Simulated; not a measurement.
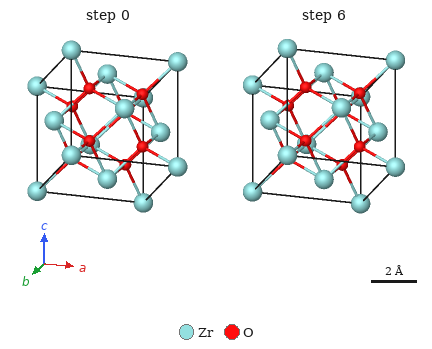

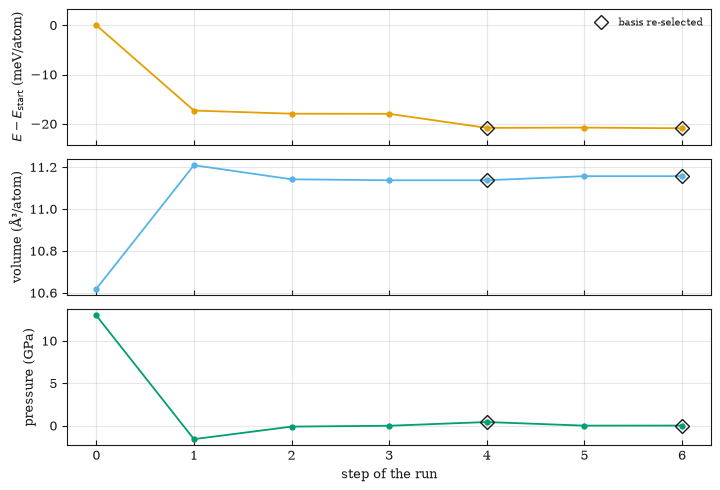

First and last geometry of a relaxation of a crystal of ZrO2 (built on the cubic fluorite host type), with the history of the run. Style: ball-and-stick. Shown: the conventional cell (4 times the calculation's cell), from a free direction. Lengths and directions refer to the drawn axes.

These are results of DFT, PBE, plane waves, PAW, not measurements. Set-up: plane-wave cutoff 420 eV; k-point mesh 8 × 8 × 8; occupations fermi dirac; smearing width 0.02 eV; no spin polarisation; cell and atoms relaxed; force threshold 0.005 eV/Å.

Q: What do the curves and the structures tell?

A: It converged. Over 4 accepted moves (6 points after the start) the energy falls by 20.9 meV per atom. All forces vanish by symmetry, so only the cell relaxes. Pressure: 12.98 GPa at the start and 0.02 GPa at the end. At 2 points the geometry stayed and the basis and grid were re-selected for the new cell (energy shift of 2.9 meV per atom at most each time). No atom moves by more than 0.005 Å relative to the cell. The volume changes by +5.1 %, with a = b = c 5.032 → 5.116 Å (+1.7 %). Some distances before and after: O–Zr 2.179 → 2.215 Å. The space group stays Fm-3m (No. 225).

Run time: the PBE relaxation behind this (3 atoms in its input) took 3.2 s of wall time on 2 threads of AMD EPYC 7R13 (Zen 3), with a peak memory of 0.45 GiB. Launch command: `dft run input.yaml --threads 2 --pin off --max-ram 29491MiB --backend cpu --events-out ev --progress --plain --runs-dir out`. The machine was shared with other jobs. The program was a development build.
